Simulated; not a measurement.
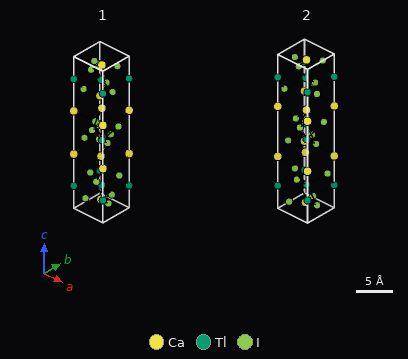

Two geometries of crystalline CaTlI$_{3}$ (built on the NaNbO3-148 type type), drawn at one scale. One is the start of a relaxation, the other its converged end. A ball-and-stick model of the conventional cell (3 times the calculation's cell), seen from a free direction. Lengths and directions refer to the drawn axes.

Level of theory: DFT, PBEsol, plane waves, PAW. (plane-wave cutoff 420 eV; k-point mesh 4 × 4 × 4; occupations fermi dirac; smearing width 0.03 eV; no spin polarisation; cell and atoms relaxed; force threshold 0.01 eV/Å; at most 120 steps)

Which one is relaxed?

Answer. Structure 2 is the relaxed one. The largest moves relative to the cell, 0.69 Å, are those of I atoms. By element the largest moves are I 0.69 Å, Ca 0.47 Å, Tl 0.01 Å. The volume changes by +5.6 %, with a = b 7.868 → 8.031 Å (+2.1 %), c 22.651 → 22.963 Å (+1.4 %). Among the contacts that change: I–Tl 2.794 → 3.394 Å, Ca–I 3.555 → 3.120 Å, Ca–I 3.440 → 3.100 Å, I–Tl 3.153 → 3.492 Å. Among the angles between lasting bonds that change: Ca–I–Tl 124.4° → 142.1°, I–Ca–I 70.0° → 87.1°, I–Tl–I 78.1° → 93.6°. The space group stays R-3 (No. 148). After 8 accepted moves (9 points after the start) the energy has fallen by 531 meV per atom. The largest force component goes from 2.2 to 0.0044 eV/Å. The pressure goes from 3.84 to 0.00 GPa. At 1 point the geometry stayed and the basis and grid were re-selected for the new cell (energy shift of 0.2 meV per atom at most each time). Cost: 2.8 min on 4 threads of Intel(R) Xeon(R) Processor @ 2.50GHz (Skylake/Cascade Lake) (shared host), peak memory 1.4 GiB.
